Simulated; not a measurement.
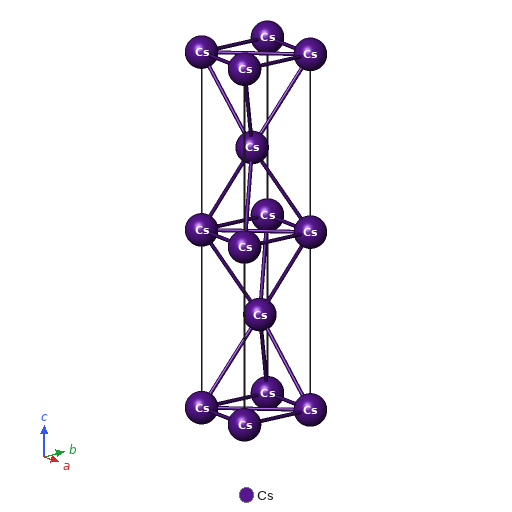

System: Cs, space group P6_3/mmc (No. 194). The picture shows the conventional cell.

The given structure:
```
CELL_PARAMETERS angstrom
5.58278 0.00000 0.00000
-2.79139 4.83483 0.00000
0.00000 0.00000 18.38079
ATOMIC_POSITIONS crystal
Cs 0.00000 0.00000 0.00000
Cs 0.00000 0.00000 0.50000
Cs 0.33333 0.66667 0.25000
Cs 0.66667 0.33333 0.75000
```

Input of one of the runs behind the figure:
```
crystal:
  lattice:
    - [5.5073302455, 0.0, 0.0]
    - [-2.7536651227, 4.7694878996, 0.0]
    - [0.0, 0.0, 18.132374395]
  atoms:
    - { symbol: Cs, position: [0.0, 0.0, 1.0] }
    - { symbol: Cs, position: [0.0, 0.0, 0.5] }
    - { symbol: Cs, position: [0.3333333333, 0.6666666667, 0.25] }
    - { symbol: Cs, position: [0.6666666667, 0.3333333333, 0.75] }
hamiltonian:
  xc: r2scan
  pseudopotentials:
    kind: paw
    paw:
      Cs: "pseudopotentials/Cs.paw"
basis:
  ecutwfc: 500
  fft_grid_basis: typed
kpoints:
  mp_grid: { grid: [8, 8, 2], shift: [0, 0, 0] }
magnetization:
  spin_polarized: false
scf:
  occupations: { method: fermi_dirac, width: 0.1 }
  lower_state_search: "off"
output:
  stress: true
```

Run as:
```bash
dft run input.yaml --threads 1 --pin off --max-ram 3584MiB --backend cpu --events-out ev --progress --plain --runs-dir out
```

Method: plane-wave DFT, scalar-relativistic PAW made under PBE with cores redone for the functional, no dispersion; the given relaxed cell is scaled uniformly, energy at zero smearing counts from the unscaled cell, pressure at the given Fermi-Dirac smearing is positive in compression. Level: r2SCAN, no spin polarisation.

```json
{"setting": "wave cutoff", "value": "500 eV"}
{"setting": "smearing width", "value": "0.1 eV"}
{"setting": "k mesh", "value": "8×8×2"}
```

V(given) is 124.03 Å³/atom.

Predict the energy change per atom and pressure against V/V(given). The V/V(given) takes the values 0.88, 0.92, 0.96, 1.00, 1.04, 1.08, 1.12.

A third-order Birch–Murnaghan fit gives V0 = 124.79 Å³/atom, B0 = 1.82 GPa and B′ = 3.3. The energy change per atom is 13.44 meV at V/V(given) 0.88 and 7.75 meV at 1.12; the lowest computed point is at V/V(given) 1.00 (0.00 meV), in a single well. The pressure falls from 0.29 GPa at V/V(given) 0.88 to −0.16 GPa at 1.12, and changes sign near 1.01.

```csv
V/V(given),energy change per atom (meV),pressure (GPa)
0.88,13.44,0.29
0.92,5.87,0.18
0.96,1.57,0.09
1.00,0.00,0.01
1.04,0.74,-0.06
1.08,3.43,-0.11
1.12,7.75,-0.16
```

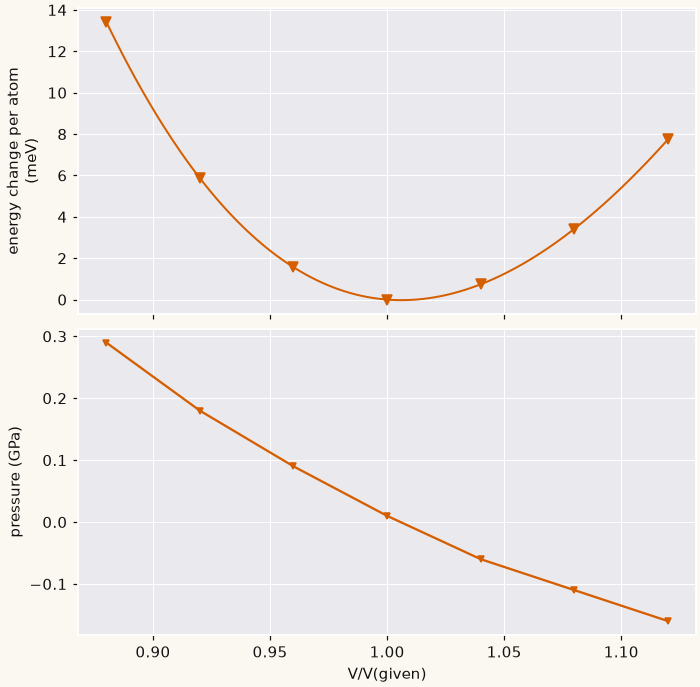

Time and hardware: 7 timed runs behind this (r2SCAN equation of state; inputs of 4 atoms) took 49 to 75 s of wall time each (median 66 s), on one thread of Intel Xeon Platinum 8259CL (Skylake/Cascade Lake). The hosts were shared, and the program was a development build.
